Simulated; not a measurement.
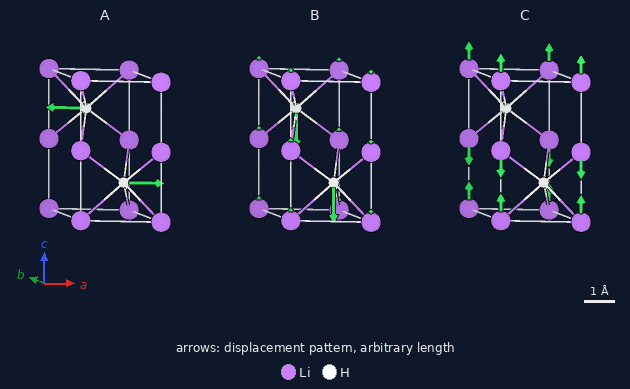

Modes of crystalline LiH (a generated structure), space group P6₃/mmc (No. 194), at the zone centre (one member of each degenerate set). The green arrows are the displacements of the atoms (eigenvector over the root of the mass), of arbitrary overall length and sign. A ball-and-stick model of the cell of the calculation, seen slightly off an axis.

Method: DFT PBE, scalar-relativistic, plane waves, PAW.

Frequencies are those without the non-analytic (LO–TO) term.

Question: Give the symmetry species and the selection rules of each.

Answer: A is E₂g, Raman-active by symmetry (709 cm⁻¹). B is A₂u, infrared-active by symmetry (617 cm⁻¹). C is B₂u, silent by symmetry (neither infrared- nor Raman-active) (595 cm⁻¹). The crystal has a centre of inversion, so no mode is both.

Run time: the PBE phonon run behind this needed 83 s on one thread of Intel Xeon 6975P-C (Granite Rapids), with a peak memory of 0.66 GiB. The host was shared with other jobs. The program was a development build.
